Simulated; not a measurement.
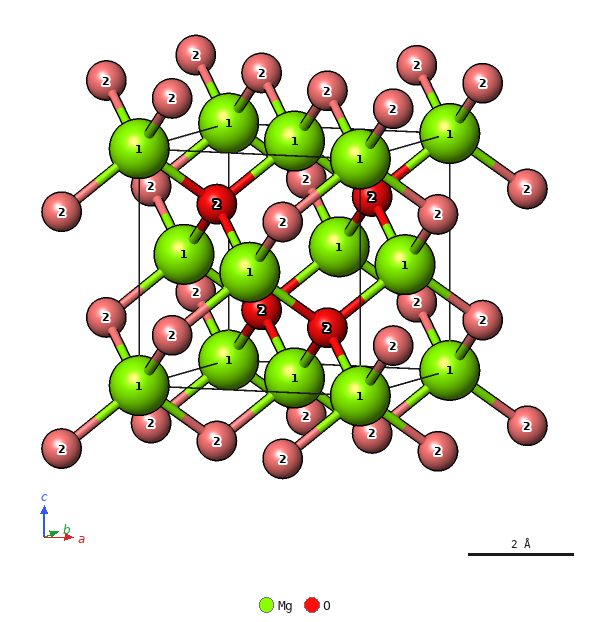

*The input geometry (ball-and-stick view of the cell 4 times as large as that of the calculation, set on its symmetry axes, seen slightly off an axis; neighbours outside the cell are drawn fainter; atoms are numbered from 1 in the order of the input).*

Near neighbours in the crystal (not all of them lie inside the picture): Mg has 4 O at 1.98 Å; O has 4 Mg at 1.98 Å.

## MgO: band-structure calculation

- system: MgO (F-43m, 2 atoms in the cell)
- method: DFT, PBE, plane waves, PAW, no spin polarisation

The structure was built on a prototype by a generator. The geometry comes from this level: r2SCAN (a point of a series of strains). It belongs to a series of runs on one base structure; here: hydrostatic strain +0.4%. Figures and captions count atoms from 1; the log counts them from 0 in places.

### Output
```
scf.n_extra_bands = 4 over 8 filled bands (N_el = 16.0): the run solves 12 bands
Engine: dft, aarch64-unknown-linux-gnu
Pseudopotentials: kind: paw
Pseudopotential: Mg, paw, valence charge 10, recommended cutoff 420 eV (normal), Mg.paw
Pseudopotential: O, paw, valence charge 6, recommended cutoff 420 eV (normal), O.paw
Functional definition: PBE
  parameter kappa = 0.804
  parameter beta = 0.06672455060314922
  exchange = pbe_x(kappa = kappa, mu = beta*pi^2/3)
  correlation = pbe_c(beta = beta)
Crystal: 2 atoms, lattice volume = 24.039 Å³
Basis set: ecut = 420 eV, 459 PW (Γ), exchange–correlation on 48×48×48 points (8 copies of the dense FFT grid, shifted against one another)
Bands: 12, of which v1, the nominal top of the filled ones, is band 8 counted from 1 (7 counted from 0)
Symmetry: 24 space group operations
Space group: F-43m (ITA 216), of the structure as read, at distance tolerance 2.9e-5 Å
k-points: 47 of 1000 (time reversal used)
Non-local potential: Mg, projectors of the file, l = 0: 3, l = 1: 2, l = 2: 1
Non-local potential: O, projectors of the file, l = 0: 2, l = 1: 2, l = 2: 1
PAW form: soft (Blöchl's): semilocal exchange-correlation on the pseudo side does not see the compensation charge
PAW one-centre angular grid: Mg, 110 points (default); XC on 64 Gauss nodes
PAW one-centre angular grid: O, 110 points (default); XC on 64 Gauss nodes
Initial density: superposition of atomic densities (neutral atoms: chi_scale 0, normalization atom), corrected by the library's trained network
Initial wavefunctions: pseudopotential atomic-orbital guess
Functional: x = pbe(κ = 0.804, μ = 0.2195149727645171), c = pbe(β = 0.06672455060314922)
SCF iter   1: F=—  HF=-2493.933385 eV  |F-HF|=—  |Δ(HF+E_count)|=         —  Δρ=1.34e-3  dr2=3.81e-4  ethr=1.77e-3  ⟨swp⟩=6.1  Hψ=3412  notcnv=0
preconditioner: auto → none  [insulator: Δε(μ)=3.578 eV  Ē_g=16.683 eV  σ=0.020 eV  W_gap=1.00  n_scr=8 (ndim 8)  ℏωp=21.4 eV  f_vac=0.008  D(μ)=0.00/eV (n_scr^D=0)  ε∞_Penn≈2.6]
SCF iter   2: F=—  HF=-2493.933875 eV  |F-HF|=—  |Δ(HF+E_count)|=   4.89e-4  Δρ=5.61e-4  dr2=6.74e-5  ethr=2.38e-6  ⟨swp⟩=2.9  Hψ=1461  notcnv=0
SCF iter   3: F=—  HF=-2493.933919 eV  |F-HF|=—  |Δ(HF+E_count)|=   4.47e-5  Δρ=1.55e-4  dr2=3.52e-6  ethr=4.21e-7  ⟨swp⟩=2.1  Hψ=1052  notcnv=0
SCF iter   4: F=—  HF=-2493.933921 eV  |F-HF|=—  |Δ(HF+E_count)|=   1.51e-6  Δρ=4.89e-5  dr2=2.94e-7  ethr=2.20e-8  ⟨swp⟩=2.1  Hψ=856  notcnv=0
iter 5 did not close the SCF: its close was put off for the readings that it lacked (scf_convergence_deferred on its scf_iter line)
SCF iter   5: F=-2493.933921 eV  HF=-2493.933921 eV  |F-HF|=1.46e-9  |Δ(HF+E_count)|=   3.68e-7  Δρ=3.14e-6  dr2=1.28e-9  ethr=1.84e-9  ⟨swp⟩=2.0  Hψ=933  notcnv=0
SCF iter   6: F=-2493.933921 eV  HF=-2493.933921 eV  |F-HF|=4.14e-11  |Δ(HF+E_count)|=  7.85e-10  Δρ=5.64e-7  dr2=3.83e-11  ethr=7.98e-12  ⟨swp⟩=1.8  Hψ=1722  notcnv=0
SCF 1 converged in 6 iterations: F = -2493.933921 eV  dr2 = 3.83e-11
  greatest PAW one-centre occupation: 1.000 electrons in one spin orbital (limit 2), on the Mg atom at site 0 (counted from 0), in its partial waves of l = 0
```

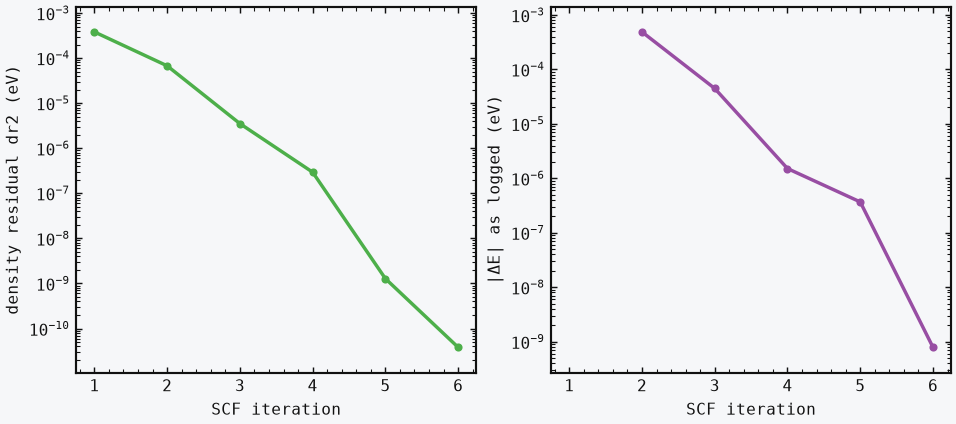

*Convergence of the self-consistent field: density residual dr2 and size of the energy change against the SCF iteration.*

The residual falls at every step.

```
NSCF: frozen V_eff on 6 k-points
SCF converged after 6 iterations
Free energy (F): -2493.933921 eV
Harris-Foulkes:  -2493.933921 eV  (|F-HF|=4.14e-11)
Internal energy: -2493.933921 eV  (E = F + TS)
E sigma→0 (E₀):  -2493.933921 eV
Fermi energy:    6.408070 eV
--- Per-component energies (eV) ---
  E_band       = -337.123462
  E_kinetic    = 253.976410
  E_local      = -1872.704491  (includes V_loc(G=0)·N_el)
  E_nonlocal   = 143.059614
  E_hartree    = 667.217818
  E_xc         = -104.469554
  E_vxc        = -133.766143  (∫ρ·V_xc dr)
  E_paw        = -449.856869  (= ΣΔE_a)
  E_vpaw       = -62.127201  (= ΣTr[D̂ρ^β])
  E_aug_tail   = 0.002497  (compensation charges beyond the density's cutoff)
  E_ewald      = -1131.159345
  E_smearing   = -0.000000  (= −TS)
  E_closure    = 0.000000  (closes the sum)
  Σ components = -2493.933921   (vs F -2493.933921, Δ=0.00e0)
--- Forces (eV/Å), atoms counted from 1 ---
  atom   1  Mg     0.00000000    -0.00000000    -0.00000000
  atom   2  O     -0.00000000     0.00000000     0.00000000
  max |Σ_I F_I| component: 2.68e-16 eV/Å
--- Stress (GPa, compression-positive) ---
        2.410560       0.000000      -0.000000
       -0.000000       2.410560       0.000000
       -0.000000       0.000000       2.410560
  P = ⅓ Tr σ = 2.4106 GPa (24.106 kbar)
--- Band table (eV; the first three rows and the last of 47) ---
  k-point 0: bands = ["-67.0002", "-33.7439", "-33.7439", "-33.7439", "-11.2826", "4.5805", "4.5805", "4.5805", "8.1729", "21.3034", "21.3034", "21.3034"]
  k-point 1: bands = ["-66.9999", "-33.7478", "-33.7444", "-33.7444", "-11.2225", "4.1102", "4.5614", "4.5614", "8.7268", "20.4007", "21.2892", "21.2892"]
  k-point 2: bands = ["-66.9992", "-33.7579", "-33.7459", "-33.7459", "-11.0611", "3.2086", "4.5153", "4.5153", "9.8800", "18.6206", "20.7520", "20.7520"]
  k-point 46: bands = ["-66.9964", "-33.7774", "-33.7647", "-33.7580", "-10.4043", "2.6365", "3.1882", "3.5812", "12.0940", "16.1004", "18.3542", "18.6453"]
```

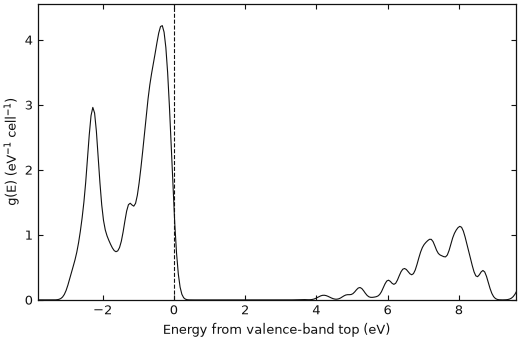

*Density of states (the curve is built from the levels of the k mesh with Gaussians 0.3 eV wide, which also blur the band edges), with energies from the valence-band top.*

There is a gap of 3.59 eV on the k-point mesh. Small ripples come from the finite k-point mesh.

This output came from the following input.

### Input
```yaml
crystal:
  lattice:
    - [0.0, 2.2906772839, 2.2906772839]
    - [2.2906772839, 0.0, 2.2906772839]
    - [2.2906772839, 2.2906772839, 0.0]
  atoms:
    - { symbol: Mg, position: [0.0, 0.0, 0.0] }
    - { symbol: O, position: [0.25, 0.25, 0.25] }
kpoints:
  mp_grid: { grid: [10, 10, 10] }
  band_path:
    path:
      - [0.0, 0.0, 0.0]
      - [-0.5, -0.5, 0.0]
      - [-0.375, -0.375, 0.25]
      - [-0.375, 0.0, 0.375]
      - [0.0, 0.0, 0.5]
      - [-0.5, -0.25, 0.25]
    npoints: 1
hamiltonian:
  xc: pbe
scf:
  occupations: { method: fermi_dirac, width: 0.02 }
  n_extra_bands: 4
output:
  forces: true
  stress: true
  eigenvalues: true
```

### Key numbers

- outcome: converged
- space group (tolerance 0.01 Å): F-43m (216)
- electrons treated: 16
- free energy: −2493.9339 eV
- Fermi energy: 6.408 eV
- gap on the k-point mesh: 3.59 eV
- pressure: 2.41 GPa
- largest force (length of the vector): under 0.001 eV/Å
- hardware: 4 threads of an Arm (aarch64) CPU, shared host
- wall time: 0.76 s (CPU time 2.1 s)
- peak memory: 0.28 GiB
